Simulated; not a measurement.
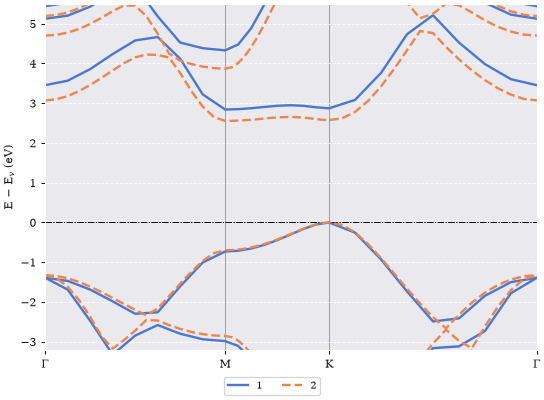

Band structures of SiC (slab), 2 atoms in the cell, honeycomb type, by two methods on the same cell. Each is counted from its own valence-band top.

Q: Which curve is which? The methods: PBE+D3(BJ), r2SCAN.

A: 1 is r2SCAN; 2 is PBE+D3(BJ). r2SCAN gives a gap of 2.84 eV along the path and PBE+D3(BJ) gives a gap of 2.55 eV along the path.

Settings. r2SCAN: DFT r2SCAN, scalar-relativistic, plane waves, PAW, no spin polarisation, 9×9×1 k mesh, 500 eV cutoff. PBE+D3(BJ): DFT PBE+D3(BJ), scalar-relativistic, plane waves, PAW, no spin polarisation, 9×9×1 k mesh, 420 eV cutoff, Gaussian smearing of 0.02 eV.

Time and hardware: of two timed runs behind this (inputs of 2 atoms), the shorter took 17 s of wall time and the longer 68 s, on one thread (processor not recorded). The program was a development build.
